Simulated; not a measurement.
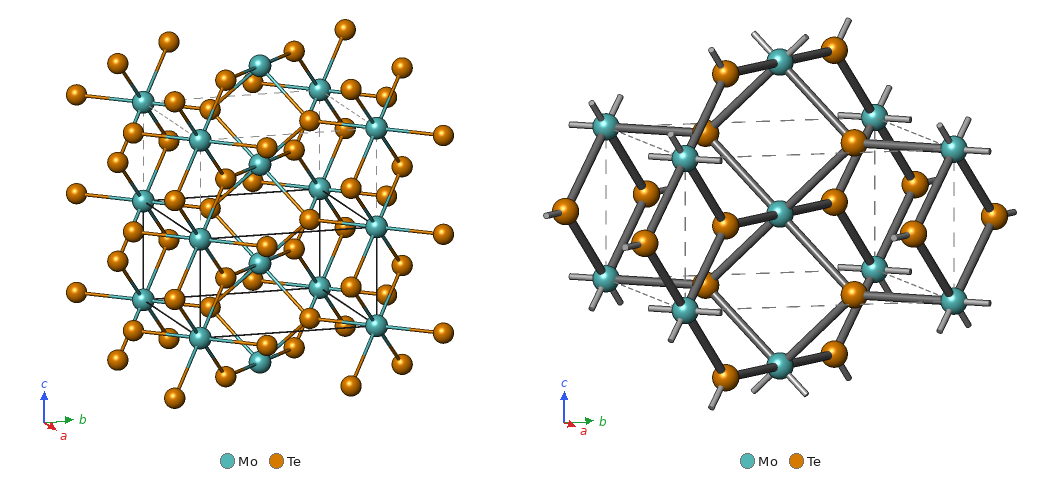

Left: the structure. Right: its underlying net. Nodes are coloured by element. Short stubs are edges that leave the cut-out.

System Te2Mo (space group P4_2/mnm, No. 136); source of the atomic positions: the input geometry of an electronic-structure calculation (not necessarily at equilibrium); the starting structure was generated, so it need not be a known form of this composition.

Bonds are taken as Mo–Te below 3 Å. Atoms with one bond or none are removed and atoms with two bonds are replaced by edges, until no such atom is left.

The result is a binodal (3,6)-connected, three-periodic net: Te is a 3-connected node; Mo is a 6-connected node, in the ratio 2:1. It is the rtl net, known from rutile. It is a single net, without interpenetration.

```tsv
node	links	point symbol	coordination sequence
Te	3	4·6²	3 14 19 62 51
Mo	6	4²·6¹⁰·8³	6 10 38 34 102
```

Cost: the PBE single point behind this (6 atoms in its input) took 6.4 s on 4 threads of Arm Neoverse N1, with a peak memory of 0.58 GiB. The host was shared with other jobs. The program was a development build.
